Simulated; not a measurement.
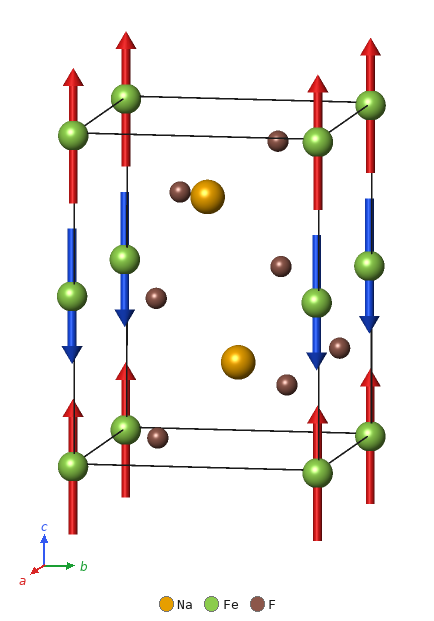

The image is a spheres-only drawing of a crystal, viewed slightly off an axis. The wireframe shows the cell (the run's own, in a reduced setting). Arrows are the site magnetic moments above 0.25 μB (those induced on non-metal atoms are left out); longer means larger, and red and blue are up and down (without spin-orbit coupling the axis itself is arbitrary).

This is the state reached for NaFeF$_{3}$. Theory: DFT, PAW plane waves, PBE+U. Numerical settings: E_cut = 420 eV, k-points about 0.35 Å⁻¹ apart, Fermi-Dirac smearing of 0.1 eV, U_eff = 6.28 eV on Fe d, collinear spins.

**Which kind of magnetic order is this?**

Antiferromagnetic (within this cell). Site moments: 1 Fe +3.4 μB and 1 Fe −3.4 μB. The net spin moment of the whole cell is 0.0 μB.

Note that this is a known structure type with the cell strained and the atoms shaken on purpose, and that it hasn't been relaxed. An electronic-structure calculation with the program was run on it.

At this level of theory the cell isn't at rest (compressed, at 8 GPa and force components up to 3.4 eV/Å), so its distances can differ from those at equilibrium, the more so the softer the solid, and its magnetic state may change on relaxation.

Timing: the run behind this (10 atoms in its input) took 78 s (wall time) on 2 threads (processor not recorded). The program was a development build.
